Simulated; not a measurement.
## Single-point calculation, with input and output: IrS2 (part 2 of 2)

Continued. System: IrS2 (Fm-3m, 3 atoms in the cell). Method: DFT r2SCAN, scalar-relativistic, plane waves, PAW, spin-polarised; cutoff 500 eV, 6×6×6 k-mesh, Gaussian smearing of 0.05 eV, collinear spins. The structure was built on a prototype by a generator; it need not be a known phase. It belongs to a series of runs on one base structure; here: natural orbitals of the symmetric run, filled by rank.

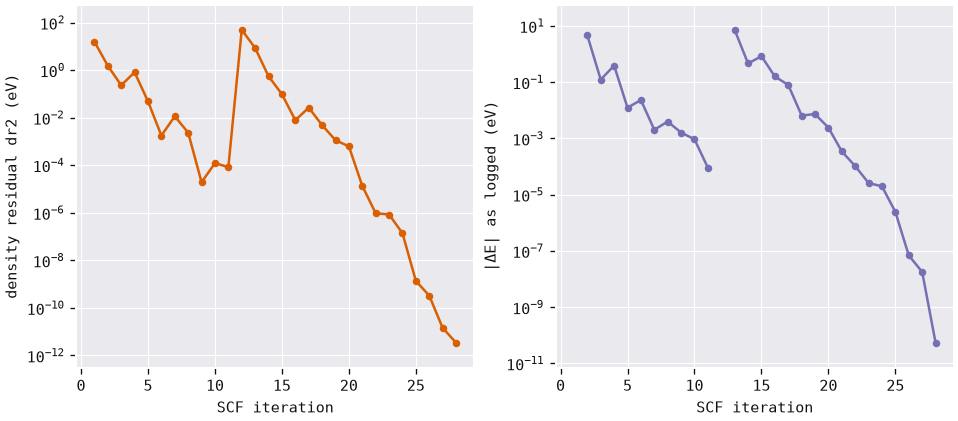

Fig. 1: Convergence of the self-consistent field: density residual dr2 and size of the energy change against the SCF iteration. The residual falls unevenly and jumps up by a factor of two or more 5 times on the way down.

```
this state was not tested for a lower state beside it, because the mixer in use, unlike msr1, does not test its closes by its own steps (another_mixer; see scf.mixing.algorithm and scf.lower_state_search)
SCF converged after 28 iterations
Magnetization: -0.0000 μB (14.5000 up, 14.5000 down)
Absolute magnetization: 0.0000 μB (∫|ρ↑−ρ↓|, with the PAW one-centre terms)
Spin contamination: 0.0000 ħ² per cell (⟨S²⟩ above its minimum at these occupations)
Per-site moments (μB) at R_I (Å): [(2.610427371857691e-6, 1.059557537287786), (-8.388888864205212e-7, 1.059557537287786), (-8.388888863506071e-7, 1.059557537287786)]
Free energy (F): -13760.122104 eV
Harris-Foulkes:  -13760.122104 eV  (|F-HF|=1.29e-10)
Internal energy: -13760.122103 eV  (E = F + TS)
E sigma→0 (E₀):  -13760.122104 eV
Entropy (-TS):   -0.000001 eV (-0.000 meV/atom)
Fermi energy:    12.421102 eV
--- Per-component energies (eV) ---
  E_band       = -267.145839
  E_kinetic    = 831.385396
  E_local      = -2143.337339  (includes V_loc(G=0)·N_el)
  E_nonlocal   = 132.234421
  E_hartree    = 825.608095
  E_xc         = -435.814705
  E_vxc        = -518.353696  (∫ρ·V_xc dr)
  E_paw        = -10468.425296  (= ΣΔE_a)
  E_vpaw       = -249.732231  (= ΣTr[D̂ρ^β])
  E_aug_tail   = -0.000012  (compensation charges beyond the density's cutoff)
  E_vtau       = 29.441379  (kinetic-family band-sum trace: ∫τ·v_τ [+ j·A + Jᵃ·Aᵃ] dr)
  E_ewald      = -2501.236237
  E_core_change = -0.536427  (= ΣΔE_core)
  E_smearing   = -0.000001  (= −TS)
  E_closure    = 0.000000  (closes the sum)
  Σ components = -13760.122104   (vs F -13760.122104, Δ=0.00e0)
--- Specified on-site occupations, and those of the state reported ---
  electrons in the specified blocks: 4.9500 specified, 7.8032 found
  site 0 (l=d) ↓: largest change of an orbital's occupation 0.9253; electrons 0.1000 specified, 3.9016 found; spectral distance 1.7266
  site 0 (l=d) ↑: largest change of an orbital's occupation 0.2996; electrons 4.8500 specified, 3.9016 found; spectral distance 0.5202
--- Forces (eV/Å), atoms counted from 1 ---
  atom   1  Ir    -0.00000000     0.00000000    -0.00000000
  atom   2  S     -0.00000000    -0.00000000     0.00000000
  atom   3  S     -0.00000000     0.00000000     0.00000000
  max |Σ_I F_I| component: 4.63e-17 eV/Å
--- Stress (GPa, compression-positive) ---
       -8.459516      -0.000000      -0.000000
        0.000000      -8.459516      -0.000000
       -0.000000       0.000000      -8.459516
  P = ⅓ Tr σ = -8.4595 GPa (-84.595 kbar)
--- Band table (eV; the first three rows and the last of 32) ---
  k-point 0 ↑: bands = ["-82.4663", "-38.7171", "-38.7171", "-38.7171", "-4.4725", "0.2798", "5.1609", "5.1609", "5.1609", "9.1317", "9.1317", "10.9261", "10.9261", "10.9261", "14.0890", "14.0890", "14.0890", "16.5164", "16.5282", "16.5282", "16.5282"]
  k-point 1 ↑: bands = ["-82.4663", "-38.7185", "-38.7173", "-38.7173", "-4.1925", "-0.2689", "5.3481", "5.3481", "6.0252", "8.7544", "8.7544", "9.6188", "10.8865", "10.8865", "12.9814", "13.7943", "13.7943", "16.7370", "17.4832", "17.4832", "18.4689"]
  k-point 2 ↑: bands = ["-82.4663", "-38.7213", "-38.7178", "-38.7178", "-3.4409", "-1.2815", "5.7696", "5.7696", "7.5118", "7.8061", "8.3653", "8.3653", "10.1189", "10.1189", "11.8386", "13.8481", "13.8481", "17.4771", "19.4173", "19.4173", "20.0706"]
  k-point 15 ↓: bands = ["-82.4662", "-38.7218", "-38.7201", "-38.7192", "-2.3114", "-1.8749", "4.0147", "5.4112", "6.8600", "7.7461", "8.0749", "9.6008", "10.1406", "11.6170", "12.2796", "12.8613", "14.5832", "16.3093", "19.3173", "20.5431", "21.9605"]
Occupation matrices written to [file]
--- Löwdin populations: 3 sites ---
  site symbol       q [e]    m [muB]
     0     Ir     16.4526     0.0000
     1      S      6.1452    -0.0000
     2      S      6.1452    -0.0000
  spilling = 0.008861 (of n_electrons = 29.000000)
--- Occupation matrices: 1 shell (run DFT+U table (all-electron-ortho-atomic); ε = 2.00e-2, provisional) ---
  Ir0 d_5D: site group Oh (m-3m)
  Ir0 d_5D up     Tr n = 3.9016  λ = 0.670 0.670 0.670 0.945 0.945  [3× xz 0.33 (T2g 1.00) T2g(1.00) | 2× z2 0.50 (Eg 1.00) Eg(1.00)]
  Ir0 d_5D dn     Tr n = 3.9016  λ = 0.670 0.670 0.670 0.945 0.945  [3× xz 0.33 (T2g 1.00) T2g(1.00) | 2× z2 0.50 (Eg 1.00) Eg(1.00)]
  specified occupation → Ir0 d_5D up: matrix, ‖Δ‖_F = 0.5202, Tr Δ = +0.9484, displaced = 0.4742, d_λ = 0.5202; orbital distance = 0.0000
  specified occupation → Ir0 d_5D dn: matrix, ‖Δ‖_F = 1.7266, Tr Δ = -3.8016, displaced = 1.9008, d_λ = 1.7266; orbital distance = 0.0000
  Tr n, λ and their labels are of the run-group-symmetrised matrices; stabiliser: 96 of 96 elements of G0×{1,Θ} (closed), max defect 1.6e-6 at τ = 4.2e-3
```

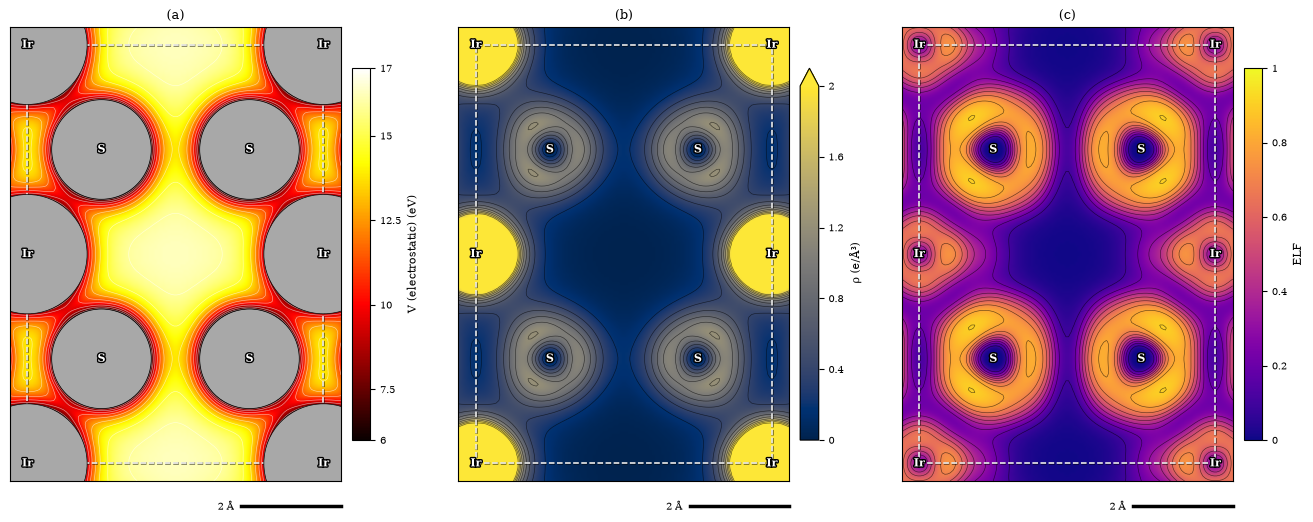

Fig. 2: (a) electrostatic potential (local pseudopotential plus Hartree) felt by an electron; (b) valence charge density (pseudo); (c) ELF on the (011) plane of the conventional cell. Grey discs, where drawn, cover atomic cores. The section cuts through Ir and S sites. Ir–S (2.57 Å): the density is about 0.48 e/Å³ at the midpoint; the ELF is about 0.40 at the midpoint. Away from the nuclei the density in this plane falls to 0.01 e/Å³ at its lowest. The strong features right at Ir lie inside the PAW spheres (semicore, d or f shells) and say nothing about bonding. Outside the cores the potential energy rises away from the atoms and is highest about 2.5 Å from the nearest atoms; outside the discs it spans about 9 eV, and its zero is arbitrary. The fields are those of the smooth PAW valence density.

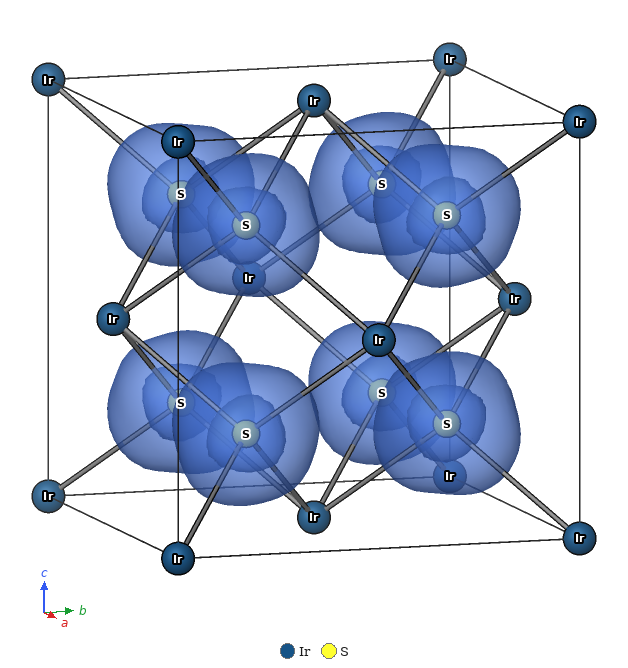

Fig. 3: Isosurface of the electron localisation function at 0.7 (blue), seen slightly off an axis. Only the valence region is drawn (cores and ρ < 0.01 e/Å³ removed). Sticks mark near contacts. The outline is the cell set on symmetry axes. Profiles from the grid: Ir–S (2.57 Å): the ELF is about 0.40 at the midpoint.

The run was set up as follows.

Input
```yaml
crystal:
  lattice:
    - [0.0, 2.9659919, 2.9659919]
    - [2.9659919, 0.0, 2.9659919]
    - [2.9659919, 2.9659919, 0.0]
  atoms:
    - { symbol: Ir, position: [0.0, 0.0, 0.0], spin: 5.0 }
    - { symbol: S, position: [0.25, 0.25, 0.25] }
    - { symbol: S, position: [0.75, 0.75, 0.75] }
basis:
  ecutwfc: 500
  ecutrho_ratio: 4
kpoints:
  mp_grid: { grid: [6, 6, 6] }
hamiltonian:
  xc: r2scan
  hubbard:
    sites:
      - { site: 0, l: d, u_eff: 0.0, starting_ns: [{ spin: up, occupation_matrix: s0up }, { spin: down, occupation_matrix: s0down }] }
    occupation_matrices:
      s0up:
        matrix:
          - [0.97, 0.0, 0.0, 0.0, 0.0]
          - [0.0, 0.97, 0.0, 0.0, 0.0]
          - [0.0, 0.0, 0.97, 0.0, 0.0]
          - [0.0, 0.0, 0.0, 0.97, 0.0]
          - [0.0, 0.0, 0.0, 0.0, 0.97]
      s0down:
        matrix:
          - [0.02, 0.0, 0.0, 0.0, 0.0]
          - [0.0, 0.02, 0.0, 0.0, 0.0]
          - [0.0, 0.0, 0.02, 0.0, 0.0]
          - [0.0, 0.0, 0.0, 0.02, 0.0]
          - [0.0, 0.0, 0.0, 0.0, 0.02]
    ns_hold: { iters: 10 }
scf:
  occupations: { method: gaussian, width: 0.05 }
  lower_state_search: "off"
  max_iter: 150
output:
  forces: true
  stress: true
  eigenvalues: true
  populations: true
  hubbard: { sites: [{ site: 0, l: d }] }
  write_density: true
  write_potential: true
  elf: true
  volumetric_format: npy
magnetization:
  spin_polarized: true
```

Run as:
```bash
dft run input.yaml --threads 4 --pin off --max-ram 6144MiB --backend cpu --events-out ev --progress --plain --runs-dir out
```

Summary

| quantity | value |
| --- | --- |
| outcome | converged |
| space group (tolerance 0.01 Å) | Fm-3m (225) |
| electrons treated | 29 |
| free energy | −13760.1221 eV |
| Fermi energy | 12.421 eV |
| gap on the k-point mesh | none (metallic) |
| net moment of the cell | 0.00 μB |
| integrated absolute moment | 0.00 μB |
| pressure | −8.46 GPa |
| largest force (length of the vector) | under 0.001 eV/Å |
| hardware | 4 threads of Arm Neoverse N1, 16 GiB of memory available, shared host |
| wall time | 11 s (CPU time 41 s) |
| peak memory | 0.56 GiB |

The program warns: starting moments were lost or changed; the typed occupations were not kept; no lower state was ruled out. Spin–orbit coupling is left out, which matters for Ir. The cell is under a tension of 8.5 GPa at this level, so it is not at its volume of zero pressure.
